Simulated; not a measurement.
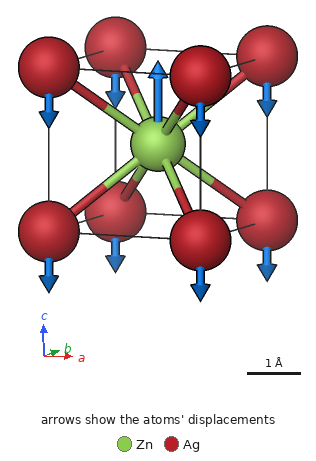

The lowest optical mode of solid ZnAg (a generated structure), space group Pm-3m (No. 221), at the zone centre. Displacements are drawn as blue arrows; their common scale and sign are arbitrary. A ball-and-stick model of the conventional cell, seen slightly off an axis. Lengths and directions refer to the drawn axes.

All numbers below come from an electronic-structure code, DFT PBE, scalar-relativistic, plane waves, PAW. Set-up: plane-wave cutoff 420 eV; k-point mesh 18 × 18 × 18; occupations fermi dirac; smearing width 0.15 eV; no spin polarisation.

The frequencies depend somewhat on the k-mesh and the smearing.

Q: Is the structure stable against all modes at this point?

A: Yes: this softest mode has a real frequency, and so have all others here. That speaks for this wave vector alone: the rest of the zone isn't judged here. This is the T₁u mode (triply degenerate; one member of the set is drawn) at 145 cm⁻¹, the only optical level, infrared-active by symmetry. The Zn sublattice moves against the Ag sublattice, along c; the kinetic energy is shared as Zn 62 %, Ag 38 %. In this calculation the crystal has no gap, so free carriers would screen its infrared response.

Cost: the PBE phonon run behind this needed 11 min (wall time) on one thread of Arm Neoverse V2, with a peak memory of 2.1 GiB. Command: `dft run input.yaml --threads 1 --pin off --max-ram 2560MiB --backend cpu --events-out ev --progress --plain --runs-dir out`. The host was shared, and the program was a development build.
